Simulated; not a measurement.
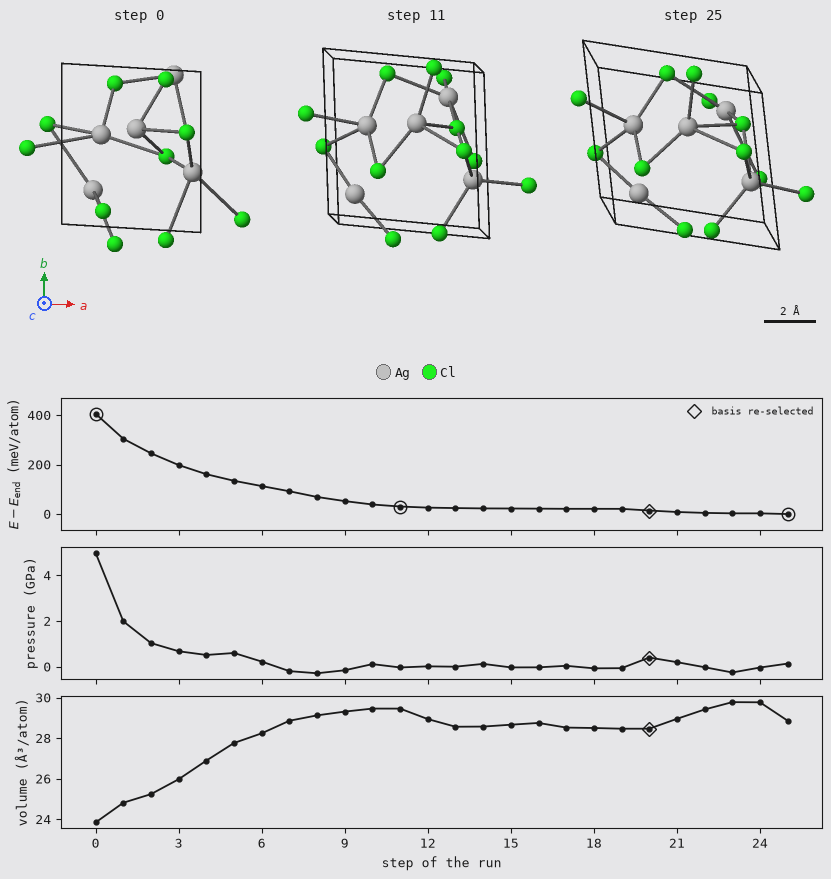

Frames of a relaxation of an amorphous cell of composition AgCl (coarse preliminary run), marked on the history of the run. A ball-and-stick model of the cell of the calculation, reduced to other axes, seen along the c axis. Lengths and directions refer to the drawn axes.

Case: atoms packed at random at 1.08 times the crystal's volume.

Theory: DFT PBE, scalar-relativistic, plane waves, PAW. Settings: plane-wave cutoff 420 eV; k-point mesh 2 × 2 × 3; occupations gaussian; smearing width 0.1 eV; mesh shifted by (0.5, 0.5, 0); no spin polarisation; cell and atoms relaxed; force threshold 0.04 eV/Å; at most 70 steps.

### Describe the path.

The run was cut off at its time limit before the relaxation converged, so the last structure is only a point on the way. After 24 accepted moves (25 points after the start) the energy has fallen by 406 meV per atom. The largest force component goes from 1.8 to 0.055 eV/Å. The pressure goes from 4.98 to 0.14 GPa. The SCF was repeated once at an unchanged geometry on a basis and grid sized afresh for the cell, which shifted the energy by 6.7 meV per atom at most. A Cl atom moves most relative to the cell: 1.55 Å roughly along [1 −3 −1]. Largest moves by element: Cl 1.55 Å, Ag 1.02 Å. Cell: a 5.576 → 6.695 Å (+20.1 %), b 6.420 → 6.331 Å (−1.4 %), c 6.695 → 7.472 Å (+11.6 %), α 92.7° → 74.9°, β 93.8° → 104.2°, γ 93.3° → 106.1°. Volume +21.0 %. Near-neighbour distances that change, for instance: Ag–Cl 4.451 → 2.419 Å, Ag–Cl 2.820 → 4.422 Å, Ag–Cl 3.620 → 2.476 Å, Cl–Cl 2.815 → 3.833 Å. New near contacts form, among them: Ag–Cl (3.45 → 2.60 Å), Ag–Cl (3.62 → 2.48 Å), Ag–Cl (4.45 → 2.42 Å). Near contacts open, among them: Ag–Cl (2.82 → 4.42 Å). Among the angles between lasting bonds that change: Cl–Ag–Cl 70.9° → 123.1°, Ag–Cl–Ag 101.2° → 149.5°, Cl–Ag–Cl 85.7° → 133.8°. Energy changes below include the shifts from bases selected anew. From step 0 to 11: Cl atoms move most (1.39 Å), volume +23.5 %, energy −375 meV per atom. From step 11 to 25: a Cl atom moves most (0.62 Å), volume −2.0 %, energy −30.4 meV per atom.

Limits of the set-up: the periodic images lie only 5.6 Å apart, so the values are limited by the cell's size.

Run time: the PBE cell relaxation behind this (10 atoms in its input) was stopped at its time limit after 6.4 min of wall time on 2 threads of Arm Neoverse N1, with a peak memory of 0.57 GiB. Command: `dft run input.yaml --threads 2 --pin off --max-ram 4096MiB --backend cpu --events-out ev --progress --plain --runs-dir out`. The host was shared with other jobs. The program was a development build.
